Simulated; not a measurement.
# GaN: geometry relaxation (part 1 of 2)

The run: geometry relaxation of GaN (slab, 2 atoms in the cell). Method and program: DFT PBE, scalar-relativistic, plane waves, PAW, no spin polarisation.

Figures and captions count atoms from 1; the log counts them from 0 in places.

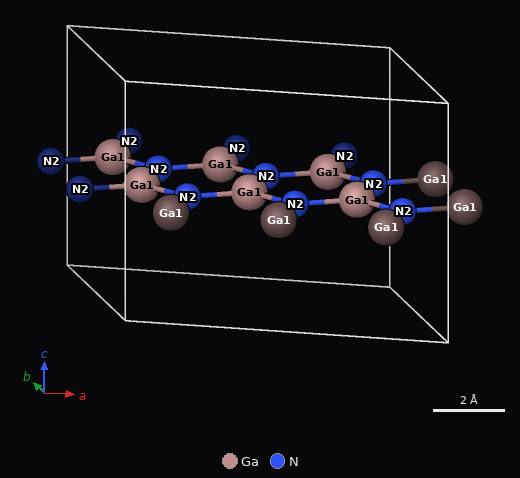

The starting structure (ball-and-stick view of the 3 × 2 repeat of the cell, with the vacuum cut short, seen slightly off an axis; neighbours outside the cell are drawn fainter; atoms are numbered from 1 in the order of the input). Near neighbours in the crystal (not all of them lie inside the picture): Ga has 3 N at 1.81 Å; N has 3 Ga at 1.81 Å.

Input file
```yaml
crystal:
  lattice:
    - [3.142287, 0.0, 0.0]
    - [-1.571143, 2.7213, 0.0]
    - [0.0, 0.0, 18.0]
  atoms:
    - { symbol: Ga, position: [0.33333333, 0.66666667, 0.5] }
    - { symbol: "N", position: [0.66666667, 0.33333333, 0.5] }
  periodic: [true, true, false]
basis:
  ecutwfc: 420
kpoints:
  mp_grid: { grid: [12, 12, 1] }
hamiltonian:
  xc: pbe
scf:
  occupations: { method: gaussian, width: 0.02 }
output:
  forces: true
  stress: true
  eigenvalues: true
  write_density: true
  write_potential: true
  elf: true
  volumetric_format: npy
relax:
  adjacent_minimum: "off"
  f_tol: 0.005
  max_steps: 80
  cell: { stress_2d_tol: 0.02 }
```

Hardware: 4 threads of Intel Xeon (Granite Rapids), 32 GiB of memory available, shared host.

Launch command:
```bash
dft run input.yaml --threads 4 --pin off --max-ram 11264MiB --backend cpu --events-out ev --progress --plain --runs-dir out
```

The program's output
```
Warning: crystal.periodic: the lattice vector that does not repeat stood 0.000° off the slab's normal, 18.000 Å along it as the deck builds it. The run solves the slab on a vector along the normal, 23.800 Å long, with every atom where it was (on the deck's vector they left 18.00 Å outside them, and the widest stretch free of ions among them is 0.00 Å). A fractional position that the run reports is one of the run's cell, which starts as this one, and not of the deck's: it goes into a deck with that cell's vectors. The slab on that cell runs as it stands in a deck that lists each atom with its symbol and moment, types crystal.periodic and leaves out crystal.checkpoint, crystal.saddle_side, crystal.structure_sha256, crystal.space_group, crystal.setting, crystal.reduce_to_primitive, crystal.supercell, crystal.defects and each atom's wyckoff. Where those keys changed the vectors of the plane, lay the indices of each lattice_plane and lattice_line anew on these rows. Along the normal they count this vector already. An outside_sphere can name other atoms there (type this run's as sites). In the order of the run's atom list the slab is: crystal.lattice: [[3.142287, 0.0, 0.0], [-1.571143, 2.7213, 0.0], [0.0, -0.0, 23.8]]; position: [0.3333333300000001, 0.6666666700000001, 0.37815126050420167]; position: [0.66666667, 0.33333333, 0.37815126050420167];
crystal.periodic: the lattice vector that does not repeat stood 0.000° off the slab's normal, 18.000 Å along it as the deck builds it. The run solves the slab on a vector along the normal, 23.800 Å long, with every atom where it was (on the deck's vector they left 18.00 Å outside them, and the widest stretch free of ions among them is 0.00 Å). A fractional position that the run reports is one of the run's cell, which starts as this one, and not of the deck's: it goes into a deck with that cell's vectors. The slab on that cell runs as it stands in a deck that lists each atom with its symbol and moment, types crystal.periodic and leaves out crystal.checkpoint, crystal.saddle_side, crystal.structure_sha256, crystal.space_group, crystal.setting, crystal.reduce_to_primitive, crystal.supercell, crystal.defects and each atom's wyckoff. Where those keys changed the vectors of the plane, lay the indices of each lattice_plane and lattice_line anew on these rows. Along the normal they count this vector already. An outside_sphere can name other atoms there (type this run's as sites). In the order of the run's atom list the slab is: crystal.lattice: [[3.142287, 0.0, 0.0], [-1.571143, 2.7213, 0.0], [0.0, -0.0, 23.8]]; position: [0.3333333300000001, 0.6666666700000001, 0.37815126050420167]; position: [0.66666667, 0.33333333, 0.37815126050420167];
Engine: dft, x86_64-unknown-linux-gnu
Pseudopotentials: kind: paw
Pseudopotential: Ga, paw, valence charge 13, recommended cutoff 420 eV (normal), Ga.paw
Pseudopotential: N, paw, valence charge 5, recommended cutoff 420 eV (normal), N.paw
Functional definition: PBE
  parameter kappa = 0.804
  parameter beta = 0.06672455060314922
  exchange = pbe_x(kappa = kappa, mu = beta*pi^2/3)
  correlation = pbe_c(beta = beta)
Crystal: 2 atoms, lattice volume = 203.516 Å³
Basis set: ecut = 420 eV, 3931 PW (Γ), exchange–correlation on 48×48×320 points (8 copies of the dense FFT grid, shifted against one another)
Bands: 13, of which v1, the nominal top of the filled ones, is band 9 counted from 1 (8 counted from 0)
Symmetry: 12 space group operations
Space group: P-6m2 (ITA 187), of the structure as read, at distance tolerance 5.9e-5 Å
k-points: 19 of 144 (time reversal used)
Non-local potential: Ga, projectors of the file, l = 0: 2, l = 1: 2, l = 2: 3, l = 3: 1
Non-local potential: N, projectors of the file, l = 0: 2, l = 1: 2, l = 2: 1
PAW form: soft (Blöchl's): semilocal exchange-correlation on the pseudo side does not see the compensation charge
PAW one-centre angular grid: Ga, 590 points (default); XC on 64 Gauss nodes
PAW one-centre angular grid: N, 110 points (default); XC on 64 Gauss nodes
Initial density: superposition of atomic densities (neutral atoms: chi_scale 0, normalization atom), corrected by the library's trained network
Initial wavefunctions: pseudopotential atomic-orbital guess
Functional: x = pbe(κ = 0.804, μ = 0.2195149727645171), c = pbe(β = 0.06672455060314922)
SCF iter   1: F=—  HF=-4167.149221 eV  |F-HF|=—  |Δ(HF+E_count)|=         —  Δρ=1.81e-3  dr2=4.87e-3  ethr=1.77e-3  ⟨swp⟩=8.4  Hψ=1839  notcnv=0
preconditioner: auto → none  [insulator: Δε(μ)=2.453 eV  Ē_g=16.132 eV  σ=0.020 eV  W_gap=1.00  n_scr=12 (ndim 8)  ℏωp=11.0 eV  f_vac=0.819  D(μ)=0.00/eV (n_scr^D=0)  ε∞_Penn≈1.5]
SCF iter   2: F=—  HF=-4167.150442 eV  |F-HF|=—  |Δ(HF+E_count)|=   1.22e-3  Δρ=9.36e-4  dr2=1.59e-3  ethr=2.70e-5  ⟨swp⟩=3.6  Hψ=772  notcnv=0
SCF iter   3: F=—  HF=-4167.150521 eV  |F-HF|=—  |Δ(HF+E_count)|=   7.96e-5  Δρ=4.38e-4  dr2=2.33e-4  ethr=8.81e-6  ⟨swp⟩=2.8  Hψ=459  notcnv=0
SCF iter   4: F=—  HF=-4167.150705 eV  |F-HF|=—  |Δ(HF+E_count)|=   1.84e-4  Δρ=1.04e-4  dr2=1.37e-5  ethr=1.29e-6  ⟨swp⟩=2.8  Hψ=503  notcnv=0
SCF iter   5: F=—  HF=-4167.150725 eV  |F-HF|=—  |Δ(HF+E_count)|=   1.95e-5  Δρ=2.10e-5  dr2=6.40e-7  ethr=7.60e-8  ⟨swp⟩=2.8  Hψ=526  notcnv=0
iter 6 did not close the SCF: its close was put off until two iterations running show no level that it waits for move by more than its bar (scf_convergence_deferred on its scf_iter line)
SCF iter   6: F=-4167.150731 eV  HF=-4167.150730 eV  |F-HF|=6.77e-7  |Δ(HF+E_count)|=   5.52e-6  Δρ=6.28e-6  dr2=4.27e-8  ethr=5.56e-10  ⟨swp⟩=18.6  Hψ=2561  notcnv=0
iter 7 did not close the SCF: its close was put off until two iterations running show no level that it waits for move by more than its bar (scf_convergence_deferred on its scf_iter line)
SCF iter   7: F=-4167.150731 eV  HF=-4167.150731 eV  |F-HF|=4.22e-10  |Δ(HF+E_count)|=   7.31e-7  Δρ=1.02e-6  dr2=1.73e-9  ethr=2.37e-10  ⟨swp⟩=11.7  Hψ=2200  notcnv=0
iter 8 did not close the SCF: its close was put off until two iterations running show no level that it waits for move by more than its bar (scf_convergence_deferred on its scf_iter line)
SCF iter   8: F=-4167.150731 eV  HF=-4167.150731 eV  |F-HF|=1.17e-9  |Δ(HF+E_count)|=  1.53e-10  Δρ=1.61e-7  dr2=3.79e-11  ethr=9.61e-12  ⟨swp⟩=6.5  Hψ=1529  notcnv=0
SCF iter   9: F=-4167.150731 eV  HF=-4167.150731 eV  |F-HF|=1.82e-12  |Δ(HF+E_count)|=   1.21e-9  Δρ=1.93e-8  dr2=4.71e-13  ethr=1.00e-12  ⟨swp⟩=7.0  Hψ=1571  notcnv=0
SCF 1 converged in 9 iterations: F = -4167.150731 eV  dr2 = 4.71e-13
  greatest PAW one-centre occupation: 0.996 electrons in one spin orbital (limit 2), on the Ga atom at site 0 (counted from 0), in its partial waves of l = 2
relax step   1: F+E_penalty+E_count = -4167.15073119 eV  Δ(F+E_penalty+E_count) = +0.000e0 eV  max|allowed force component| = 1.665e-16 eV/Å  Δτ_max = 0.0000 Å  P = +4.871 N/m  Ω = 203.516 Å³  fix = [c, alpha, beta]  reactions: c +0.000 N/m  (9 SCF iters, accepted)
Crystal: 2 atoms, lattice volume = 207.923 Å³
Basis set: ecut = 420 eV, 4075 PW (Γ), exchange–correlation on 48×48×320 points (8 copies of the dense FFT grid, shifted against one another)
Initial density: handed on by an earlier stage of this run
Initial wavefunctions: those handed on with the density
iter 1 solved again at ethr=9.67e-5 eV; its pass at ethr=3.10e-3 eV (dr2=1.74e-2 eV) is discarded
SCF iter   1: F=—  HF=-4167.195275 eV  |F-HF|=—  |Δ(HF+E_count)|=         —  Δρ=2.56e-3  dr2=1.75e-2  ethr=9.67e-5  ⟨swp⟩=1.6  Hψ=1704  notcnv=0
preconditioner: auto → none  [insulator: Δε(μ)=2.277 eV  Ē_g=16.057 eV  σ=0.020 eV  W_gap=1.00  n_scr=12 (ndim 8)  ℏωp=10.9 eV  f_vac=0.819  D(μ)=0.00/eV (n_scr^D=0)  ε∞_Penn≈1.5]
SCF iter   2: F=—  HF=-4167.192523 eV  |F-HF|=—  |Δ(HF+E_count)|=   2.75e-3  Δρ=1.98e-3  dr2=7.46e-3  ethr=9.67e-5  ⟨swp⟩=3.2  Hψ=562  notcnv=0
SCF iter   3: F=—  HF=-4167.190637 eV  |F-HF|=—  |Δ(HF+E_count)|=   1.89e-3  Δρ=3.43e-4  dr2=1.14e-4  ethr=4.15e-5  ⟨swp⟩=2.9  Hψ=437  notcnv=0
SCF iter   4: F=—  HF=-4167.190637 eV  |F-HF|=—  |Δ(HF+E_count)|=   2.69e-7  Δρ=6.93e-5  dr2=6.55e-6  ethr=6.34e-7  ⟨swp⟩=3.1  Hψ=510  notcnv=0
SCF iter   5: F=—  HF=-4167.190633 eV  |F-HF|=—  |Δ(HF+E_count)|=   3.41e-6  Δρ=1.31e-5  dr2=2.33e-7  ethr=3.64e-8  ⟨swp⟩=2.6  Hψ=445  notcnv=0
SCF iter   6: F=-4167.190633 eV  HF=-4167.190633 eV  |F-HF|=3.18e-9  |Δ(HF+E_count)|=   1.78e-7  Δρ=2.87e-6  dr2=1.53e-8  ethr=1.11e-9  ⟨swp⟩=15.2  Hψ=2413  notcnv=0
SCF 2 converged in 6 iterations: F = -4167.190633 eV  dr2 = 1.53e-8
relax step   2: F+E_penalty+E_count = -4167.19063332 eV  Δ(F+E_penalty+E_count) = -3.990e-2 eV  max|allowed force component| = 2.405e-16 eV/Å  Δτ_max = 0.0000 Å  P = +2.331 N/m  Ω = 207.923 Å³  energy of the carried Pulay correction = -1.393e-3 eV  fix = [c, alpha, beta]  reactions: c +0.000 N/m  (6 SCF iters, dr2 threshold 2.00e-7 eV, accepted)
Crystal: 2 atoms, lattice volume = 212.095 Å³
Basis set: ecut = 420 eV, 4207 PW (Γ), exchange–correlation on 48×48×320 points (8 copies of the dense FFT grid, shifted against one another)
iter 1 solved again at ethr=8.20e-5 eV; its pass at ethr=3.10e-3 eV (dr2=1.48e-2 eV) is discarded
SCF iter   1: F=—  HF=-4167.206822 eV  |F-HF|=—  |Δ(HF+E_count)|=         —  Δρ=2.31e-3  dr2=1.47e-2  ethr=8.20e-5  ⟨swp⟩=1.6  Hψ=1684  notcnv=0
preconditioner: auto → none  [insulator: Δε(μ)=2.116 eV  Ē_g=15.989 eV  σ=0.020 eV  W_gap=1.00  n_scr=12 (ndim 8)  ℏωp=10.8 eV  f_vac=0.819  D(μ)=0.00/eV (n_scr^D=0)  ε∞_Penn≈1.5]
SCF iter   2: F=—  HF=-4167.204677 eV  |F-HF|=—  |Δ(HF+E_count)|=   2.14e-3  Δρ=1.84e-3  dr2=6.67e-3  ethr=8.17e-5  ⟨swp⟩=3.0  Hψ=553  notcnv=0
SCF iter   3: F=—  HF=-4167.203016 eV  |F-HF|=—  |Δ(HF+E_count)|=   1.66e-3  Δρ=3.14e-4  dr2=1.00e-4  ethr=3.71e-5  ⟨swp⟩=3.0  Hψ=439  notcnv=0
SCF iter   4: F=—  HF=-4167.203016 eV  |F-HF|=—  |Δ(HF+E_count)|=   6.08e-7  Δρ=6.74e-5  dr2=6.67e-6  ethr=5.57e-7  ⟨swp⟩=2.7  Hψ=484  notcnv=0
SCF iter   5: F=—  HF=-4167.203013 eV  |F-HF|=—  |Δ(HF+E_count)|=   3.80e-6  Δρ=1.29e-5  dr2=2.49e-7  ethr=3.70e-8  ⟨swp⟩=2.4  Hψ=450  notcnv=0
SCF iter   6: F=-4167.203013 eV  HF=-4167.203013 eV  |F-HF|=3.17e-9  |Δ(HF+E_count)|=   1.54e-7  Δρ=3.00e-6  dr2=1.97e-8  ethr=1.11e-9  ⟨swp⟩=15.1  Hψ=2350  notcnv=0
SCF 3 converged in 6 iterations: F = -4167.203013 eV  dr2 = 1.97e-8
relax step   3: F+E_penalty+E_count = -4167.20301281 eV  Δ(F+E_penalty+E_count) = -1.238e-2 eV  max|allowed force component| = 2.776e-16 eV/Å  Δτ_max = 0.0000 Å  P = +0.212 N/m  Ω = 212.095 Å³  energy of the carried Pulay correction = -2.685e-3 eV  fix = [c, alpha, beta]  reactions: c +0.000 N/m  (6 SCF iters, dr2 threshold 2.00e-7 eV, accepted)
Crystal: 2 atoms, lattice volume = 212.518 Å³
iter 1 solved again at ethr=7.99e-7 eV; its pass at ethr=3.10e-3 eV (dr2=1.44e-4 eV) is discarded
SCF iter   1: F=—  HF=-4167.203038 eV  |F-HF|=—  |Δ(HF+E_count)|=         —  Δρ=2.30e-4  dr2=1.45e-4  ethr=7.99e-7  ⟨swp⟩=2.6  Hψ=1625  notcnv=0
preconditioner: auto → none  [insulator: Δε(μ)=2.154 eV  Ē_g=16.041 eV  σ=0.020 eV  W_gap=1.00  n_scr=12 (ndim 8)  ℏωp=10.8 eV  f_vac=0.818  D(μ)=0.00/eV (n_scr^D=0)  ε∞_Penn≈1.5]
SCF iter   2: F=—  HF=-4167.203019 eV  |F-HF|=—  |Δ(HF+E_count)|=   1.90e-5  Δρ=1.83e-4  dr2=6.64e-5  ethr=7.99e-7  ⟨swp⟩=2.1  Hψ=422  notcnv=0
SCF iter   3: F=—  HF=-4167.203006 eV  |F-HF|=—  |Δ(HF+E_count)|=   1.23e-5  Δρ=3.19e-5  dr2=1.06e-6  ethr=3.69e-7  ⟨swp⟩=2.9  Hψ=356  notcnv=0
SCF iter   4: F=—  HF=-4167.203006 eV  |F-HF|=—  |Δ(HF+E_count)|=   1.14e-7  Δρ=8.87e-6  dr2=1.32e-7  ethr=6.22e-10  ⟨swp⟩=14.9  Hψ=2442  notcnv=0
SCF iter   5: F=-4167.203006 eV  HF=-4167.203006 eV  |F-HF|=4.73e-9  |Δ(HF+E_count)|=   6.67e-8  Δρ=2.20e-6  dr2=8.67e-9  ethr=6.22e-10  ⟨swp⟩=11.0  Hψ=1966  notcnv=0
SCF 4 converged in 5 iterations: F = -4167.203006 eV  dr2 = 8.67e-9
relax step   4: F+E_penalty+E_count = -4167.20300617 eV  Δ(F+E_penalty+E_count) = +6.638e-6 eV  max|allowed force component| = 1.850e-16 eV/Å  Δτ_max = 0.0000 Å  P = +0.010 N/m  Ω = 212.518 Å³  energy of the carried Pulay correction = -2.815e-3 eV  fix = [c, alpha, beta]  reactions: c +0.000 N/m  (5 SCF iters, dr2 threshold 1.12e-7 eV, accepted)
Initial wavefunctions: pseudopotential atomic-orbital guess (no wavefunctions were taken with the density)
iter 1 solved again at ethr=7.95e-8 eV; its pass at ethr=3.10e-3 eV (dr2=1.43e-5 eV) is discarded
SCF iter   1: F=—  HF=-4167.200088 eV  |F-HF|=—  |Δ(HF+E_count)|=         —  Δρ=2.61e-4  dr2=6.00e-6  ethr=7.95e-8  ⟨swp⟩=5.2  Hψ=2918  notcnv=0
preconditioner: auto → none  [insulator: Δε(μ)=2.152 eV  Ē_g=15.949 eV  σ=0.020 eV  W_gap=1.00  n_scr=12 (ndim 8)  ℏωp=10.8 eV  f_vac=0.818  D(μ)=0.00/eV (n_scr^D=0)  ε∞_Penn≈1.5]
SCF iter   2: F=—  HF=-4167.204226 eV  |F-HF|=—  |Δ(HF+E_count)|=   4.14e-3  Δρ=1.30e-4  dr2=1.53e-6  ethr=3.34e-8  ⟨swp⟩=3.3  Hψ=537  notcnv=0
SCF iter   3: F=—  HF=-4167.206186 eV  |F-HF|=—  |Δ(HF+E_count)|=   1.96e-3  Δρ=3.80e-5  dr2=4.01e-7  ethr=8.51e-9  ⟨swp⟩=3.1  Hψ=555  notcnv=0
SCF iter   4: F=—  HF=-4167.206479 eV  |F-HF|=—  |Δ(HF+E_count)|=   2.93e-4  Δρ=1.05e-5  dr2=1.75e-7  ethr=2.23e-9  ⟨swp⟩=3.1  Hψ=577  notcnv=0
SCF iter   5: F=—  HF=-4167.206495 eV  |F-HF|=—  |Δ(HF+E_count)|=   1.56e-5  Δρ=2.85e-6  dr2=5.42e-9  ethr=9.73e-10  ⟨swp⟩=2.6  Hψ=433  notcnv=0
SCF iter   6: F=—  HF=-4167.206498 eV  |F-HF|=—  |Δ(HF+E_count)|=   3.37e-6  Δρ=8.11e-7  dr2=6.99e-10  ethr=3.01e-11  ⟨swp⟩=2.7  Hψ=534  notcnv=0
SCF iter   7: F=—  HF=-4167.206498 eV  |F-HF|=—  |Δ(HF+E_count)|=   4.80e-7  Δρ=1.35e-7  dr2=2.32e-11  ethr=3.88e-12  ⟨swp⟩=2.9  Hψ=426  notcnv=0
SCF iter   8: F=-4167.206498 eV  HF=-4167.206498 eV  |F-HF|=1.90e-10  |Δ(HF+E_count)|=   1.25e-8  Δρ=1.26e-8  dr2=2.50e-13  ethr=1.00e-12  ⟨swp⟩=10.8  Hψ=1648  notcnv=0
SCF 5 converged in 8 iterations: F = -4167.206498 eV  dr2 = 2.50e-13
relax step   5: F+E_penalty+E_count = -4167.20649847 eV  Δ(F+E_penalty+E_count) = -3.492e-3 eV  max|allowed force component| = 1.850e-16 eV/Å  Δτ_max = 0.0000 Å  P = +0.073 N/m  Ω = 212.518 Å³  fix = [c, alpha, beta]  reactions: c +0.000 N/m  stress off target by 7.35e-2 N/m on what of the cell is left free  SCF on the basis re-selected at this cell (its energy is not comparable with the rows above)  (8 SCF iters)
basis re-selected at this cell: Δ(F+E_penalty+E_count) = -3.492e-3 eV, ΔP = +0.063 N/m vs the last step (what re-selecting the basis moved, of the pressure what is left beyond the Pulay correction that the steps carried, after the strain that the cell walked since its last selection, with what the two solves' SCF thresholds leave and, on support functions, any second-order correction that the steps lacked; it is no measure of the basis error at this ecutwfc). This SCF's stress stands 7.35e-2 N/m from its target on what of the cell is left free (relax.cell.stress_2d_tol is 2.00e-2 N/m) and its largest allowed force component is 1.85e-16 eV/Å (relax.f_tol is 5.00e-3 eV/Å): not within both, so this SCF does not close the relaxation
Crystal: 2 atoms, lattice volume = 212.673 Å³
iter 1 solved again at ethr=1.04e-7 eV; its pass at ethr=3.10e-3 eV (dr2=1.86e-5 eV) is discarded
SCF iter   1: F=—  HF=-4167.206466 eV  |F-HF|=—  |Δ(HF+E_count)|=         —  Δρ=8.27e-5  dr2=1.89e-5  ethr=1.04e-7  ⟨swp⟩=2.3  Hψ=1620  notcnv=0
preconditioner: auto → none  [insulator: Δε(μ)=2.151 eV  Ē_g=16.043 eV  σ=0.020 eV  W_gap=1.00  n_scr=12 (ndim 8)  ℏωp=10.8 eV  f_vac=0.818  D(μ)=0.00/eV (n_scr^D=0)  ε∞_Penn≈1.5]
SCF iter   2: F=—  HF=-4167.206485 eV  |F-HF|=—  |Δ(HF+E_count)|=   1.85e-5  Δρ=6.66e-5  dr2=8.78e-6  ethr=1.04e-7  ⟨swp⟩=2.1  Hψ=420  notcnv=0
SCF iter   3: F=—  HF=-4167.206467 eV  |F-HF|=—  |Δ(HF+E_count)|=   1.78e-5  Δρ=1.11e-5  dr2=1.33e-7  ethr=4.88e-8  ⟨swp⟩=3.1  Hψ=374  notcnv=0
SCF iter   4: F=—  HF=-4167.206467 eV  |F-HF|=—  |Δ(HF+E_count)|=   2.04e-8  Δρ=3.00e-6  dr2=1.31e-8  ethr=7.50e-11  ⟨swp⟩=13.1  Hψ=2233  notcnv=0
SCF iter   5: F=-4167.206467 eV  HF=-4167.206467 eV  |F-HF|=2.61e-10  |Δ(HF+E_count)|=   6.05e-9  Δρ=7.03e-7  dr2=8.09e-10  ethr=7.29e-11  ⟨swp⟩=9.6  Hψ=1737  notcnv=0
SCF 6 converged in 5 iterations: F = -4167.206467 eV  dr2 = 8.09e-10
relax step   6: F+E_penalty+E_count = -4167.20646686 eV  Δ(F+E_penalty+E_count) = +3.160e-5 eV  max|allowed force component| = 3.701e-17 eV/Å  Δτ_max = 0.0000 Å  P = +0.001 N/m  Ω = 212.673 Å³  energy of the carried Pulay correction = -4.682e-5 eV  fix = [c, alpha, beta]  reactions: c +0.000 N/m  (5 SCF iters, dr2 threshold 1.35e-8 eV, accepted)
iter 1 solved again at ethr=5.17e-8 eV; its pass at ethr=3.10e-3 eV (dr2=9.30e-6 eV) is discarded
SCF iter   1: F=—  HF=-4167.206505 eV  |F-HF|=—  |Δ(HF+E_count)|=         —  Δρ=1.56e-6  dr2=2.47e-9  ethr=5.17e-8  ⟨swp⟩=5.3  Hψ=2965  notcnv=0
preconditioner: auto → none  [insulator: Δε(μ)=2.154 eV  Ē_g=16.045 eV  σ=0.020 eV  W_gap=1.00  n_scr=12 (ndim 8)  ℏωp=10.8 eV  f_vac=0.818  D(μ)=0.00/eV (n_scr^D=0)  ε∞_Penn≈1.5]
SCF iter   2: F=—  HF=-4167.206511 eV  |F-HF|=—  |Δ(HF+E_count)|=   5.50e-6  Δρ=1.07e-6  dr2=2.30e-9  ethr=1.37e-11  ⟨swp⟩=4.0  Hψ=634  notcnv=0
SCF iter   3: F=—  HF=-4167.206511 eV  |F-HF|=—  |Δ(HF+E_count)|=  3.38e-10  Δρ=5.55e-7  dr2=1.76e-10  ethr=1.28e-11  ⟨swp⟩=2.4  Hψ=362  notcnv=0
SCF iter   4: F=—  HF=-4167.206511 eV  |F-HF|=—  |Δ(HF+E_count)|=  3.98e-10  Δρ=2.13e-7  dr2=8.23e-11  ethr=1.00e-12  ⟨swp⟩=2.8  Hψ=463  notcnv=0
SCF iter   5: F=—  HF=-4167.206511 eV  |F-HF|=—  |Δ(HF+E_count)|=  3.64e-11  Δρ=7.46e-8  dr2=1.26e-11  ethr=1.00e-12  ⟨swp⟩=2.4  Hψ=414  notcnv=0
SCF iter   6: F=-4167.206511 eV  HF=-4167.206511 eV  |F-HF|=2.73e-12  |Δ(HF+E_count)|=  1.73e-11  Δρ=3.61e-8  dr2=2.84e-12  ethr=1.00e-12  ⟨swp⟩=7.4  Hψ=1576  notcnv=0
SCF 7 converged in 6 iterations: F = -4167.206511 eV  dr2 = 2.84e-12
relax step   7: F+E_penalty+E_count = -4167.20651059 eV  Δ(F+E_penalty+E_count) = -4.372e-5 eV  max|allowed force component| = 1.110e-16 eV/Å  Δτ_max = 0.0000 Å  P = +0.002 N/m  Ω = 212.673 Å³  fix = [c, alpha, beta]  reactions: c +0.000 N/m  stress off target by 1.97e-3 N/m on what of the cell is left free  SCF on the basis re-selected at this cell (its energy is not comparable with the rows above)  (6 SCF iters)
```
